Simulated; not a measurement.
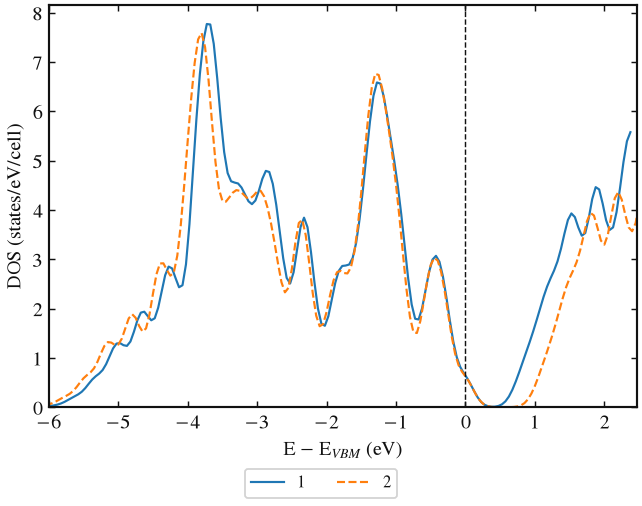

Total densities of states of HfPbS3, space group Pm-3m, 5 atoms in the cell, cubic perovskite type, by two methods on the same cell. The curves are built from the levels of the k mesh with Gaussians 0.3 eV wide, which also blur the band edges. Each is counted from its own valence-band top.

Question: Which curve is which? The methods: PBE, r2SCAN.

Answer: 1 is PBE; 2 is r2SCAN. PBE gives a gap of 0.72 eV and r2SCAN gives a gap of 1.02 eV.

Settings. PBE: DFT, PBE, plane waves, PAW, no spin polarisation, 6×6×6 k mesh, 420 eV cutoff, Fermi-Dirac smearing of 0.02 eV. r2SCAN: DFT, r2SCAN, plane waves, PAW, no spin polarisation, 6×6×6 k mesh, 500 eV cutoff.

Spin-orbit coupling is left out, which matters for Pb and Hf.

Wall times with 5 atoms in the input: PBE single point, 5.7 s; r2SCAN single point, 12 s. They ran on 2 threads (processor not recorded). The times give a sense of scale, and aren't a controlled comparison. The program was a development build.
